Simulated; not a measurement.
Given this structure, coordinates from a relaxation with DFT, LDA (PW92), plane waves (420 eV) with PAW, scalar-relativistic; the starting structure was generated, so it need not be a known form of this composition, written in its standard cell:

```xyz
8
Lattice="4.4706 0.0000 0.0000 0.0000 4.4706 0.0000 0.0000 0.0000 4.4706" Properties=species:S:1:pos:R:3 pbc="T T T"
Cu    0.0000    0.0000    0.0000
Cu    2.2353    2.2353    2.2353
Cu    1.1177    0.0000    2.2353
Cu    3.3530    0.0000    2.2353
Cu    2.2353    1.1177    0.0000
Cu    2.2353    3.3530    0.0000
Cu    0.0000    2.2353    1.1177
Cu    0.0000    2.2353    3.3530
```

Question: What does the kinematic electron diffraction pattern along [111] look like at 100 kV (B = 0.5 Å²)?

Answer: The spots form a hexagonal net with both shortest vectors at d = 3.16 Å, 60.0° apart. They are -1 0 1 (itself too weak to see) and 0 -1 1 (itself too weak to see). The pattern has symmetry 6mm. Reflections such as 0 1 -1, 1 -1 0, 1 0 -1 are allowed by the space group alone, but for these atoms absent or too weak to see.

Strongest reflections with d > 0.97 Å, one of each family (|F|² from tabulated Gaussian fits of the electron scattering factors, times a small damping for the curvature of the Ewald sphere):

| hkl | d (Å) | I (strongest = 100) |
| --- | --- | --- |
| 2 -1 -1 | 1.825 | 100 |
| 3 -1 -2 | 1.195 | 42 |

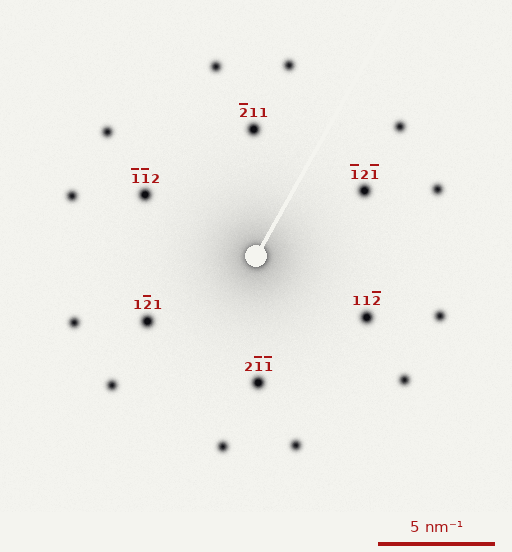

Calculated pattern, seen from the source side with [111] pointing towards the source.

The run behind this (8 atoms in its input) needed 32 s (wall time) on 2 threads (processor not recorded). The program was a development build.
